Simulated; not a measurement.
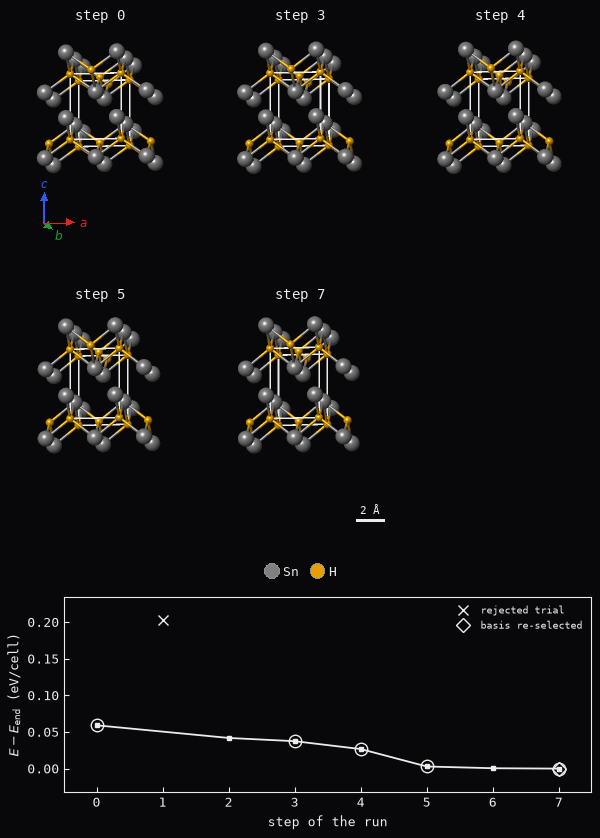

Frames of a relaxation of a crystal of SnH (built on the litharge_129 type) (coarse preliminary run), marked on the history of the run. Style: ball-and-stick. Shown: the cell of the calculation, from a free direction.

Case: litharge type (P4/nmm, No. 129).

All numbers below come from DFT PBE, scalar-relativistic, plane waves, PAW.

Input
```yaml
crystal:
  lattice:
    - [3.7180862901, 0.0, 0.0]
    - [0.0, 3.7180862901, 0.0]
    - [0.0, 0.0, 4.7726754628]
  atoms:
    - { symbol: Sn, position: [0.0, 0.5, 0.2740550578] }
    - { symbol: Sn, position: [0.5, 0.0, 0.7259449422] }
    - { symbol: H, position: [0.0, 0.0, 0.0] }
    - { symbol: H, position: [0.5, 0.5, 0.0] }
basis:
  ecutwfc: 420
kpoints:
  mp_grid: { grid: [6, 6, 4] }
hamiltonian:
  xc: pbe
scf:
  occupations: { method: gaussian, width: 0.1 }
  lower_state_search: "off"
output:
  forces: true
  stress: true
  eigenvalues: true
relax:
  adjacent_minimum: "off"
  f_tol: 0.04
  max_steps: 70
  cell: { stress_tol: 0.4 }
```

Launched with:
```bash
dft run input.yaml --threads 1 --pin off --max-ram 2560MiB --backend cpu --events-out ev --progress --plain --runs-dir out
```

What happens along the run?

The energy falls by 59.2 meV per cell of the calculation in 5 accepted moves (7 points after the start). The largest force component goes from 0.28 to 0.017 eV/Å. Pressure: −0.55 GPa at the start and 0.01 GPa at the end. The line search rejected the trial step at point 1 of the run, counted from 0. The SCF was repeated once at an unchanged geometry on a basis and grid sized afresh for the cell, which shifted the energy by 0.5 meV per cell of the calculation at most. The largest moves relative to the cell, 0.026 Å, are those of Sn1 and Sn2. Sn2 goes along −c. H stays in place. The drawn cell changes as follows: a = b 3.718 → 3.565 Å (−4.1 %), c 4.773 → 5.108 Å (+7.0 %); the volume changes by −1.6 %. Some distances before and after: Sn1–H3 2.273 → 2.283 Å. The space group stays P4/nmm (No. 129). Energy changes below include the shifts from bases selected anew. From step 0 to 3: Sn atoms move most (0.04 Å), volume −1.2 %, energy −21.7 meV per cell of the calculation. From step 3 to 4: energy −10.7 meV per cell of the calculation. From step 4 to 5: volume −0.3 %, energy −23.8 meV per cell of the calculation. From step 5 to 7: energy −2.9 meV per cell of the calculation.

```
step  E − E(0), meV/atom  largest force component, eV/Å  pressure, GPa  volume, Å³/atom                      note
   0                0.00                         0.2750          -0.55           16.495                          
   1               35.78                         0.9200           2.01           15.612                  rejected
   2               -4.32                         0.0748          -0.38           16.335                          
   3               -5.43                         0.0430          -0.18           16.299                          
   4               -8.11                         0.0304          -0.19           16.298                          
   5              -14.06                         0.0296          -0.07           16.244                          
   6              -14.66                         0.0171           0.01           16.232                          
   7              -14.79                         0.0170           0.01           16.232  same geometry, new basis
```

Cost: the PBE cell relaxation behind this (4 atoms in its input) took 9.7 s (wall time) on one thread of Intel Xeon 6975P-C (Granite Rapids), with a peak memory of 0.38 GiB. The host was shared, so the time is rough. The program was a development build.
